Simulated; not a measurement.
System: AlIn3As4.

Input file:

```
crystal:
  lattice:
    - [4.3130458188, 0.0, 0.0]
    - [0.0, 4.3130458188, 0.0]
    - [0.0, 0.0, 12.0557723499]
  atoms:
    - { symbol: Al, position: [0.5, 0.5, 0.0] }
    - { symbol: In, position: [0.0, 0.0, 0.7596830966] }
    - { symbol: In, position: [0.0, 0.0, 0.2403169034] }
    - { symbol: In, position: [0.5, 0.5, 0.5] }
    - { symbol: As, position: [0.5, 0.0, 0.1089759347] }
    - { symbol: As, position: [0.0, 0.5, 0.3701496458] }
    - { symbol: As, position: [0.5, 0.0, 0.6298503542] }
    - { symbol: As, position: [0.0, 0.5, 0.8910240653] }
basis:
  ecutwfc: 420
kpoints:
  mp_grid: { grid: [10, 10, 4] }
hamiltonian:
  xc: pbe
scf:
  occupations: { method: gaussian, width: 0.1 }
output:
  forces: true
  stress: true
  eigenvalues: true
  write_density: true
  write_potential: true
  elf: true
  volumetric_format: npy
relax:
  adjacent_minimum: "off"
  f_tol: 0.01
  max_steps: 80
  cell: { stress_tol: 0.05 }
```

Run with:

```sh
dft run input.yaml --threads 1 --pin off --max-ram 2560MiB --backend cpu --events-out ev --progress --plain --runs-dir out
```

Below, planes, directions and counts refer to the conventional cell (a = 4.29 Å, b = 4.29 Å, c = 12.16 Å, α = 90.00°, β = 90.00°, γ = 90.00°).

The fields are those of the relaxed geometry.

Space group P-4m2; a structure generated by program, which may or may not match a known phase.

These are results of DFT PBE, scalar-relativistic, plane waves, PAW, not measurements.

What will maps of the valence pseudo-density and electron localisation function show?

Answer. Al–As (2.52 Å): ρ is about 0.43 e/Å³ halfway; the ELF peaks at about 0.90 between the atoms.
In–As (2.66 Å): the density is about 0.39 e/Å³ at the midpoint; the ELF peaks at about 0.75 between the atoms.

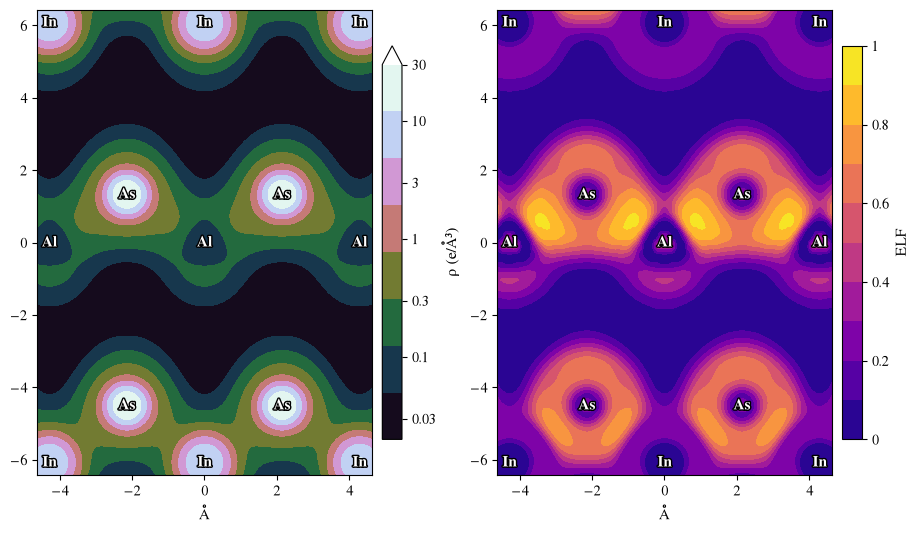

Computed valence pseudo-density and electron localisation function on the (100) plane of the conventional cell, in this order. 

In a PAW calculation such maps are meaningful between the atoms, not at the nuclei.

Cost: the PBE cell relaxation behind this (8 atoms in its input) took 4.9 min of wall time on one thread of Intel Xeon at 2.7 GHz, with a peak memory of 0.9 GiB. The host was shared, so the time is rough. The program was a development build.
